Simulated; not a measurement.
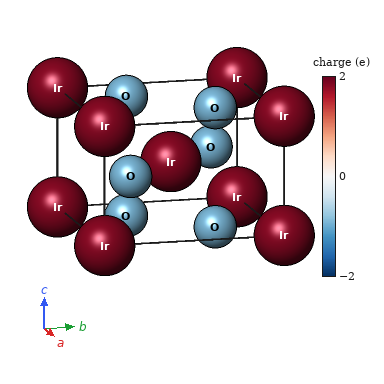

An orthographic spheres-only view of the structure, slightly off an axis. Atoms at the boundary of the simulation cell (the box) are drawn once for each face, edge or corner they touch. The atoms of this IrO₂ cell are coloured by their Bader charge.

The numbers come from DFT, PAW plane waves, r2SCAN, using a cutoff energy of 500 eV, a 5×5×8 k-point grid, Gaussian smearing of 0.015 eV, collinear spins. The pressure of the cell is -13 GPa.

> Summarise the charge transfer.

Most positive: Ir; most negative: O. Charges: about Ir +1.8 e; O -0.9 e.

The picture shows a generated cell, made by putting these elements into a known structure type (the compound may or may not exist in this form); the geometry isn't optimised. A calculation with the program used it as input.

At this level of theory the cell isn't at rest (stretched, at -13 GPa), so its distances can differ from those at equilibrium, the more so the softer the solid.

Cost: the run behind this (6 atoms in its input) took 2.3 min of wall time on one thread (processor not recorded). The program was a development build.
